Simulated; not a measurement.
## Two runs on SiC

System: SiC (Fm-3m, 2 atoms in the cell).
Method of the first run: DFT, PBE, all-electron LAPW, scalar-relativistic, no spin polarisation.

Its volume is 0.55 times that of the source entry. Text and figures count atoms from 1; the logs count them from 0 in places.

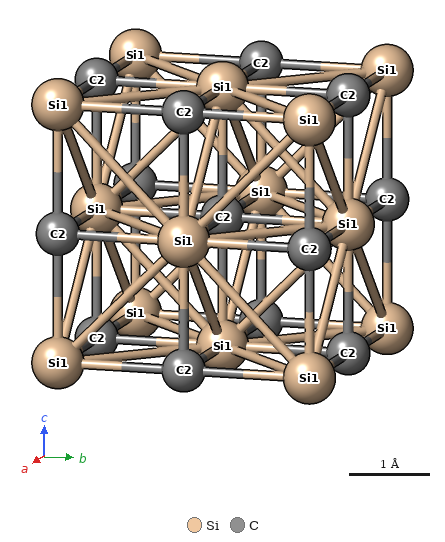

The structure as given in the input (ball-and-stick view of the cell 4 times as large as that of the calculation, set on its symmetry axes, seen slightly off an axis; atoms are numbered from 1 in the order of the input).

### Input file, the first run
```yaml
crystal:
  lattice:
    - [0.0, 1.6616400994, 1.6616400994]
    - [1.6616400994, 0.0, 1.6616400994]
    - [1.6616400994, 1.6616400994, 0.0]
  atoms:
    - { symbol: Si, position: [0.0, 0.0, 0.0] }
    - { symbol: C, position: [0.5, 0.5, 0.5] }
kpoints:
  mp_grid: { grid: [17, 17, 17] }
  band_path:
    path:
      - [0.0, 0.0, 0.0]
      - [0.5, 0.0, 0.5]
      - [0.625, 0.25, 0.625]
      - [0.375, 0.375, 0.75]
      - [0.0, 0.0, 0.0]
      - [0.5, 0.5, 0.5]
      - [0.5, 0.25, 0.75]
      - [0.5, 0.0, 0.5]
    npoints: 8
scf:
  occupations: { method: fermi_dirac, width: 0.05 }
hamiltonian:
  xc: pbe
  pseudopotentials: { kind: all_electron, lapw: { basis_error: 0.001 } }
output:
  forces: true
  stress: true
  eigenvalues: true
  populations: true
  dos: { projected: true, de: 0.2, e_range: [-14, 8] }
```

Launched with:
```bash
dft run input.yaml --threads 1 --pin off --max-ram 2048MiB --backend cpu --events-out ev --progress --plain --runs-dir out
```

Hardware: 1 thread of Intel Xeon (Granite Rapids), 64 GiB of memory available, shared host.

### Output, shortened to warnings, some set-up lines, iterations and results (the first run)
```
Basis set: ecut = 460.92940495337655 eV, 181 PW (Γ), exchange–correlation at level 2
Symmetry: 48 space group operations
k-points: 165 of 4913
Initial density: superposition of atomic densities (chi_scale 0.1, normalization cell, long waves kept (reshape's long-wave potential 0.00 eV rms))
[...]
SCF iter   1: F=—  HF=-8923.465924 eV  |F-HF|=—  |Δ(HF+E_count)|=         —  Δρ=2.74e-1  dr2=4.87e0  ethr=2.71e-2  ⟨swp⟩=2.0  Hψ=15794  notcnv=0
SCF iter   2: F=—  HF=-8920.900415 eV  |F-HF|=—  |Δ(HF+E_count)|=    2.57e0  Δρ=4.40e-2  dr2=9.86e-2  ethr=5.49e-4  ⟨swp⟩=2.1  Hψ=11374  notcnv=0
SCF iter   3: F=—  HF=-8920.874601 eV  |F-HF|=—  |Δ(HF+E_count)|=         —  Δρ=1.38e-2  dr2=5.73e-3  ethr=5.48e-4  ⟨swp⟩=2.8  Hψ=5947  notcnv=0
SCF iter   4: F=—  HF=-8920.874506 eV  |F-HF|=—  |Δ(HF+E_count)|=   9.50e-5  Δρ=1.16e-3  dr2=4.28e-5  ethr=3.19e-5  ⟨swp⟩=2.0  Hψ=5125  notcnv=0  defer=1
SCF iter   5: F=—  HF=-8920.874523 eV  |F-HF|=—  |Δ(HF+E_count)|=   1.65e-5  Δρ=1.26e-4  dr2=5.11e-7  ethr=2.38e-7  ⟨swp⟩=2.0  Hψ=5122  notcnv=0
SCF iter   6: F=-8920.874523 eV  HF=-8920.874523 eV  |F-HF|=1.16e-9  |Δ(HF+E_count)|=   4.02e-8  Δρ=9.03e-6  dr2=3.97e-9  ethr=2.84e-9  ⟨swp⟩=2.6  Hψ=5382  notcnv=0
SCF 1 converged in 6 iterations: F = -8920.874523 eV  dr2 = 3.97e-9
NSCF: frozen V_eff on 57 k-points
SCF converged after 6 iterations
Free energy (F): -8920.874523 eV
Harris-Foulkes:  -8920.874523 eV  (|F-HF|=1.16e-9)
Internal energy: -8920.873818 eV  (E = F + TS)
E sigma→0 (E₀):  -8920.874171 eV
Entropy (-TS):   -0.000705 eV (-0.352 meV/atom)
Fermi energy:    29.480773 eV
--- Per-component energies (eV) ---
  E_band       = -895.312388
  E_kinetic    = 9023.519046
  E_xc         = -735.721856
  E_electrostatic = -17208.671008  (all electrons and nuclei)
  E_smearing   = -0.000705  (= −TS)
  E_closure    = 0.000000  (closes the sum)
  E_atoms      = -8914.489707  (free atoms, spherical and without spin; not in F)
  Σ components = -8920.874523   (vs F -8920.874523, Δ=0.00e0)
  Basis errors (estimates in eV, not in F): energy 4.9e-4 per atom: plane waves 4.6e-4 (2.6e-4 summed), levels above the bands 8.6e-134, relativity 2.9e-8, radial functions 3.0e-5, core shells 6.5e-12; eigenvalues (radial functions only) 7.6e-6; not estimated: angular momenta, meshes, grids; target …
--- Forces (eV/Å), atoms counted from 1 ---
  atom   1  Si    -0.00000000     0.00000000     0.00000000
  atom   2  C      0.00000000     0.00000000    -0.00000000
  max |Σ_I F_I| component: 5.00e-30 eV/Å
--- Stress (GPa, compression-positive) ---
      499.587795      -0.000000      -0.000000
       -0.000000     499.587795      -0.000000
       -0.000000      -0.000000     499.587795
  P = ⅓ Tr σ = 499.5878 GPa (4995.878 kbar)
--- Löwdin populations: 2 sites ---
  site symbol       q [e]
     0     Si     12.4866
     1      C      7.3491
  spilling = 0.008215 (of n_electrons = 20.000000)
```

The input of the second run differs as follows (lines with − go, lines with + come):
```diff
-  pseudopotentials: { kind: all_electron, lapw: { basis_error: 0.001 } }
+  pseudopotentials: { kind: paw }
```

Predict how the results change.

The total energies belong to different models, so their difference says nothing on which is more stable or more accurate. The pressure goes from 499.59 to 500.06 GPa. The number of SCF iterations is the same. The plane waves at Γ go from 181 to 169.

### Output, shortened to warnings, some set-up lines, iterations and results (the second run)
```
Basis set: ecut = 420 eV, 169 PW (Γ), exchange–correlation on 32×32×32 points (8 copies of the dense FFT grid, shifted against one another)
Symmetry: 48 space group operations
k-points: 165 of 4913
Initial density: superposition of atomic densities (neutral atoms: chi_scale 0, normalization atom), corrected by the library's trained network
[...]
SCF iter   1: F=—  HF=-878.706155 eV  |F-HF|=—  |Δ(HF+E_count)|=         —  Δρ=8.69e-2  dr2=5.57e-1  ethr=1.77e-3  ⟨swp⟩=6.0  Hψ=11134  notcnv=0
SCF iter   2: F=—  HF=-878.496581 eV  |F-HF|=—  |Δ(HF+E_count)|=   2.10e-1  Δρ=1.54e-2  dr2=1.33e-2  ethr=1.77e-3  ⟨swp⟩=3.4  Hψ=4146  notcnv=0  defer=1
SCF iter   3: F=—  HF=-878.497316 eV  |F-HF|=—  |Δ(HF+E_count)|=   7.35e-4  Δρ=5.85e-3  dr2=1.26e-3  ethr=1.66e-4  ⟨swp⟩=3.6  Hψ=2754  notcnv=0
SCF iter   4: F=—  HF=-878.498152 eV  |F-HF|=—  |Δ(HF+E_count)|=   8.37e-4  Δρ=2.26e-4  dr2=1.77e-6  ethr=1.57e-5  ⟨swp⟩=2.8  Hψ=2260  notcnv=0
SCF iter   5: F=—  HF=-878.498129 eV  |F-HF|=—  |Δ(HF+E_count)|=   2.33e-5  Δρ=3.56e-5  dr2=6.33e-8  ethr=2.22e-8  ⟨swp⟩=2.8  Hψ=2023  notcnv=0
SCF iter   6: F=-878.498129 eV  HF=-878.498129 eV  |F-HF|=7.05e-12  |Δ(HF+E_count)|=   1.75e-8  Δρ=2.36e-6  dr2=1.08e-10  ethr=7.91e-10  ⟨swp⟩=4.0  Hψ=7348  notcnv=0
SCF 1 converged in 6 iterations: F = -878.498129 eV  dr2 = 1.08e-10
NSCF: frozen V_eff on 57 k-points
SCF converged after 6 iterations
Free energy (F): -878.498129 eV
Harris-Foulkes:  -878.498129 eV  (|F-HF|=7.05e-12)
Internal energy: -878.497421 eV  (E = F + TS)
E sigma→0 (E₀):  -878.497775 eV
Entropy (-TS):   -0.000708 eV (-0.354 meV/atom)
Fermi energy:    26.604739 eV
--- Per-component energies (eV) ---
  E_band       = 126.573597
  E_kinetic    = 188.458741
  E_local      = -16.333750  (includes V_loc(G=0)·N_el)
  E_nonlocal   = 61.787697
  E_hartree    = 17.518477
  E_xc         = -120.770241
  E_vxc        = -129.257348  (∫ρ·V_xc dr)
  E_paw        = -615.753529  (= ΣΔE_a)
  E_vpaw       = -13.118718  (= ΣTr[D̂ρ^β])
  E_aug_tail   = 0.000016  (compensation charges beyond the density's cutoff)
  E_ewald      = -393.404833
  E_smearing   = -0.000708  (= −TS)
  E_closure    = -0.000000  (closes the sum)
  Σ components = -878.498129   (vs F -878.498129, Δ=0.00e0)
--- Forces (eV/Å), atoms counted from 1 ---
  atom   1  Si    -0.00000000     0.00000000    -0.00000000
  atom   2  C      0.00000000    -0.00000000     0.00000000
  max |Σ_I F_I| component: 7.95e-30 eV/Å
--- Stress (GPa, compression-positive) ---
      500.062707       0.000000       0.000000
        0.000000     500.062707      -0.000000
       -0.000000      -0.000000     500.062707
  P = ⅓ Tr σ = 500.0627 GPa (5000.627 kbar)
--- Löwdin populations: 2 sites ---
  site symbol       q [e]
     0     Si      2.4586
     1      C      5.3611
  spilling = 0.022541 (of n_electrons = 8.000000)
```

### The two runs side by side

| quantity | the first run | the second run |
| --- | --- | --- |
| outcome | converged | converged |
| free energy per atom (eV) | −4460.4373 | −439.2491 |
| pressure (GPa) | 499.59 | 500.06 |
| largest force (eV/Å) | 0.000 | 0.000 |
| SCF iterations | 6 | 6 |
| irreducible k-points | 165 | 165 |
| plane waves at Γ | 181 | 169 |
| wall time (shared host) | 8.3 s | 1 s |

For both runs: The cell is under a pressure of 500 GPa at this level, so it is not at its volume of zero pressure.
